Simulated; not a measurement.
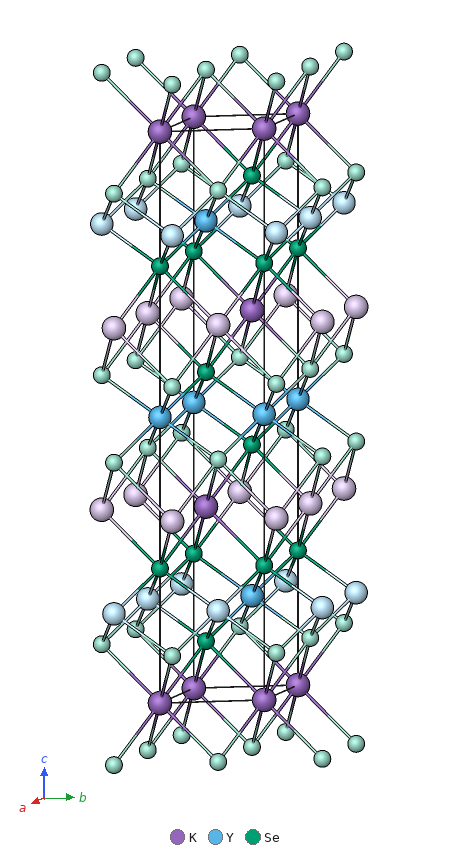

A ball-and-stick rendering, viewed slightly off an axis. The wireframe shows the conventional unit cell. Neighbours across the faces are drawn wherever a bond reaches them, in fainter colours.

KYSe2, α-NaFeO₂ type, space group R-3m (No. 166), a = 4.200 Å, b = 4.200 Å, c = 22.831 Å, α = 90.00°, β = 90.00°, γ = 120.00°. It derives from a structure type filled with these elements by a generator (whether the compound takes this form wasn't checked). Earlier steps of the study, as a rule a relaxation of our own, may have changed the cell and positions, so they can lie some per cent off the listed ones. An electronic-structure calculation with the program was run on it.

This one geometry was computed with an electronic-structure code (DFT, plane waves, PAW) at four levels of theory: PBE with spin-orbit coupling, LDA, PBE and r2SCAN. It was relaxed beforehand with r2SCAN.

### Which level gives the highest pressure at this volume, and what does that say about its equilibrium volume?

Highest: PBE with spin-orbit coupling (0.5 GPa) and PBE (0.5 GPa), which points to the largest equilibrium volume. Lowest, with the smallest volume: LDA (-3.2 GPa). Levels within 0.5 GPa of each other can't be told apart.

### How does the band gap change with the level of theory?

LDA: a gap of 1.80 eV, indirect; PBE with spin-orbit coupling: a gap of 1.80 eV, indirect; PBE: a gap of 1.94 eV, indirect; r2SCAN: a gap of 2.36 eV, indirect.

### Collect the results in a table.

| level | cutoff (eV) | k-mesh of the run's cell | gap (eV) | pressure (GPa) |
| --- | --- | --- | --- | --- |
| PBE with spin-orbit coupling | 420 | 8×8×8 | 1.80 | 0.5 |
| LDA | 420 | 8×8×8 | 1.80 | -3.2 |
| PBE | 420 | 8×8×8 | 1.94 | 0.5 |
| r2SCAN | 500 | 8×8×8 | 2.36 | 0.0 |

Gaps are taken on the k-mesh, the band path or extra points of each run.

Timing: 4 timed runs behind this (inputs of 4 atoms) needed 15 s to 2.3 min of wall time each, on 2 threads of AMD EPYC (Zen 3). Among them: LDA single point, 15 s; PBE band structure, 19 s; r2SCAN single point, 40 s. Launch command: `dft run input.yaml --threads 2 --pin off --max-ram 2211MiB --backend cpu --events-out ev --progress --plain --runs-dir out`. Each time covers all that its run computed. The hosts were shared, so the times are rough. The program was a development build.
